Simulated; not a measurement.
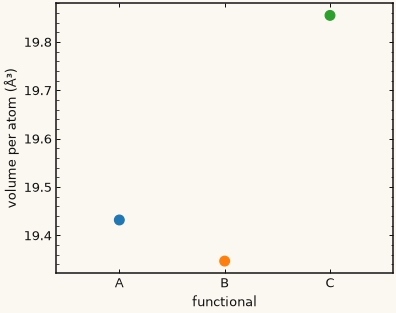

The picture above shows the volume per atom by functional for PtS₂. The labels are replaced by letters. In alphabetical order the cases are: PBE-D3(BJ); PBE-D4; r2SCAN+rVV10.

Calculation: relaxed lattice of one prototype by several density functionals, zero stress, symmetry kept, spin-unpolarised plane waves.

- prototype: CdCl2 (3R octahedral) bulk
- atoms in cell: 3
- periodic directions: 3

Question: Which letter stands for which functional?

Answer: A: PBE-D4 (19.4 Å³); B: PBE-D3(BJ) (19.3 Å³); C: r2SCAN+rVV10 (19.9 Å³).

Timing: 3 timed runs behind this (inputs of 3 atoms) took 8.3 to 42 s of wall time each, on 2 threads of Arm Neoverse V1. The hosts were shared, and the program was a development build.
